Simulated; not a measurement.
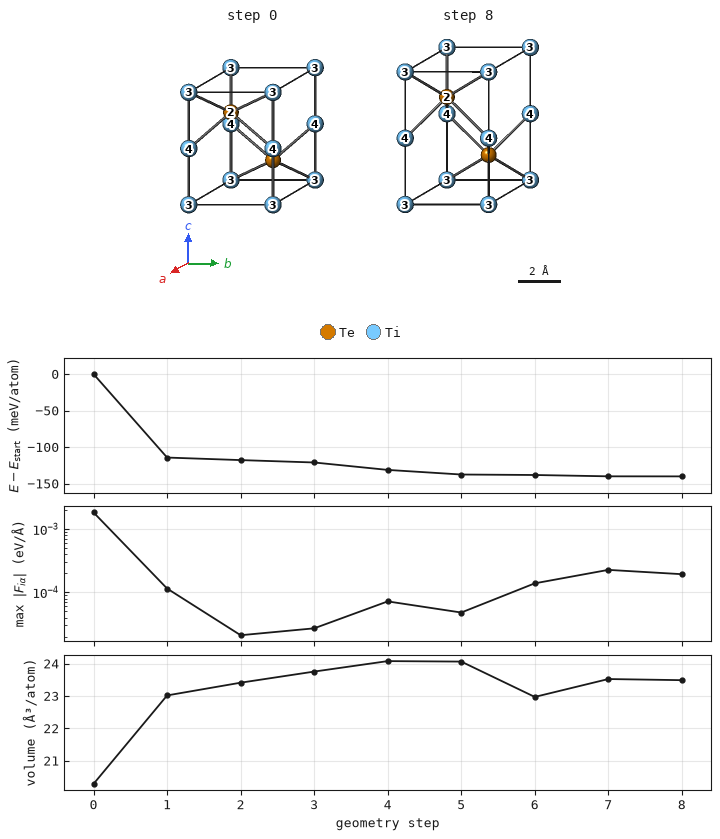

First and last geometry of a relaxation of a crystal of TiTe (a generated structure, set up in P6_3/mmc), with the history of the run. The picture is a ball-and-stick view of the cell of the calculation, reduced to other axes, seen from a free direction. Lengths and directions refer to the drawn axes.

Level of theory: DFT, PAW plane waves, r2SCAN.

The input:
```yaml
crystal:
  lattice:
    - [2.02123564, 3.50088172, 0.0]
    - [-2.02123564, 3.50088172, 0.0]
    - [0.0, 0.0, 5.73443425]
  atoms:
    - { symbol: Te, position: [0.3333, 0.3334, 0.25] }
    - { symbol: Te, position: [0.6666, 0.6667, 0.75] }
    - { symbol: Ti, position: [0.0, 0.0, 0.0], spin: 0.8 }
    - { symbol: Ti, position: [0.0, 0.0, 0.5], spin: 0.8 }
kpoints:
  mp_grid: { grid: [5, 5, 3], shift: [0, 0, 0] }
magnetization:
  spin_polarized: true
scf:
  occupations: { method: fermi_dirac }
hamiltonian:
  pseudopotentials: { kind: paw }
  xc: r2scan
basis:
  ecutwfc: 500
  xc_grid: 2
output:
  forces: true
  stress: true
  eigenvalues: true
relax:
  max_steps: 40
  cell: {}
```

Launched with:
```bash
dft run input.yaml --threads 1 --pin off --max-ram 2560MiB --backend cpu --events-out ev --progress --plain --runs-dir out
```

### Read the history and describe the run.

The run was cut off at its time limit before it had confirmed the relaxation, so the last structure need not be the relaxed one. Over 8 geometry steps the energy falls by 140 meV per atom. The largest force component goes from 0.0018 to 0.00019 eV/Å. Pressure: 13.63 GPa at the start and 0.01 GPa at the end. The atoms keep their places relative to the cell (all moves are under 0.005 Å). Cell: a = b 4.042 → 4.004 Å (−0.9 %), c 5.734 → 6.766 Å (+18.0 %). Volume +15.8 %. Among the contacts that change: Ti3–Ti4 2.867 → 3.383 Å, Te1–Ti3 2.739 → 2.865 Å. Bond angles that change, for instance: Ti3–Te1–Ti4 63.1° → 72.4°, Ti3–Te1–Ti3 95.1° → 88.7°, Te1–Ti3–Te2 84.9° → 91.3°. The space group stays P6_3/mmc (No. 194). Cost: 4.6 min on 1 thread of Intel(R) Xeon(R) Platinum 8488C (Sapphire Rapids), on a shared host, peak memory 0.51 GiB.

```
step  E − E(0), meV/atom  largest force component, eV/Å  pressure, GPa  volume, Å³/atom
   0                0.00                         0.0018          13.63           20.289
   1             -114.26                         0.0001           1.54           23.019
   2             -117.74                         0.0000           0.55           23.412
   3             -121.01                         0.0000           0.10           23.755
   4             -131.18                         0.0001          -0.68           24.078
   5             -137.49                         0.0000          -1.29           24.064
   6             -138.14                         0.0001           1.23           22.972
   7             -139.96                         0.0002          -0.02           23.525
   8             -140.05                         0.0002           0.01           23.490
```
